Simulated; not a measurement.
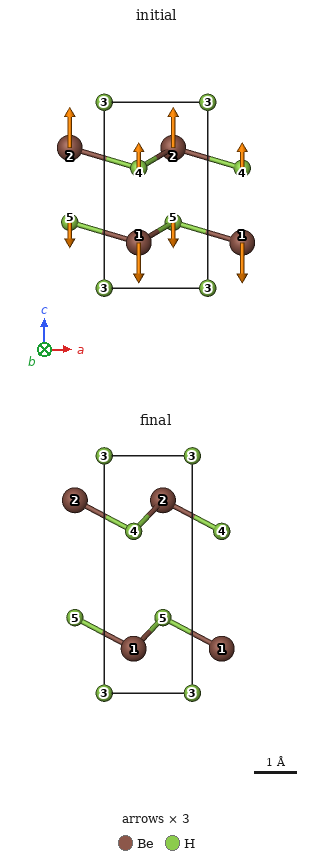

The structure of solid Be$_{2}$H$_{3}$ (built on the A-type sesquioxide_164 type) (coarse preliminary run) before (top) and after (bottom) a relaxation, at one scale. The orange arrows give the displacements (the part carried along by the change of the cell is left out), magnified 3 times.

A ball-and-stick model of the cell of the calculation, seen along the b axis.

Case: A-type sesquioxide type (P-3m1, No. 164).

These are results of DFT PBE, scalar-relativistic, plane waves, PAW, not measurements.

The input:
```yaml
crystal:
  lattice:
    - [2.8932736175, 0.0, 0.0]
    - [-1.4466368088, 2.5056484529, 0.0]
    - [0.0, 0.0, 4.5014637755]
  atoms:
    - { symbol: Be, position: [0.3333333333, 0.6666666667, 0.245] }
    - { symbol: Be, position: [0.6666666667, 0.3333333333, 0.755] }
    - { symbol: H, position: [0.0, 0.0, 0.0] }
    - { symbol: H, position: [0.3333333333, 0.6666666667, 0.645] }
    - { symbol: H, position: [0.6666666667, 0.3333333333, 0.355] }
basis:
  ecutwfc: 420
kpoints:
  mp_grid: { grid: [6, 6, 4] }
hamiltonian:
  xc: pbe
scf:
  occupations: { method: gaussian, width: 0.1 }
  lower_state_search: "off"
output:
  forces: true
  stress: true
  eigenvalues: true
relax:
  adjacent_minimum: "off"
  f_tol: 0.04
  max_steps: 70
  cell: { stress_tol: 0.4 }
```

Command:
```bash
dft run input.yaml --threads 1 --pin off --max-ram 2560MiB --backend cpu --events-out ev --progress --plain --runs-dir out
```

### Summarise the run.

The largest moves relative to the cell, 0.33 Å, are those of Be1 and Be2. Be1 goes along −c. Largest moves by element: Be 0.33 Å, H 0.21 Å. Cell: a = b 2.893 → 2.463 Å (−14.9 %), c 4.501 → 5.747 Å (+27.7 %). Volume −7.5 %. Near-neighbour distances that change, for instance: Be1–H5 1.742 → 1.609 Å. The space group stays P-3m1 (No. 164). The energy falls by 154 meV per atom in 9 accepted moves (12 points after the start). Largest force component: 0.3 eV/Å at the start, 0.022 eV/Å at the end. The pressure goes from −12.56 to −0.08 GPa. The line search rejected the trial step at point 7 of the run, counted from 0. At 2 points the geometry stayed and the basis and grid were re-selected for the new cell (energy shift of 3.5 meV per atom at most each time).

Cost: the PBE cell relaxation behind this (5 atoms in its input) took 5.1 s (wall time) on one thread of Intel Xeon 6975P-C (Granite Rapids), with a peak memory of 0.33 GiB. The host was shared, and the program was a development build.
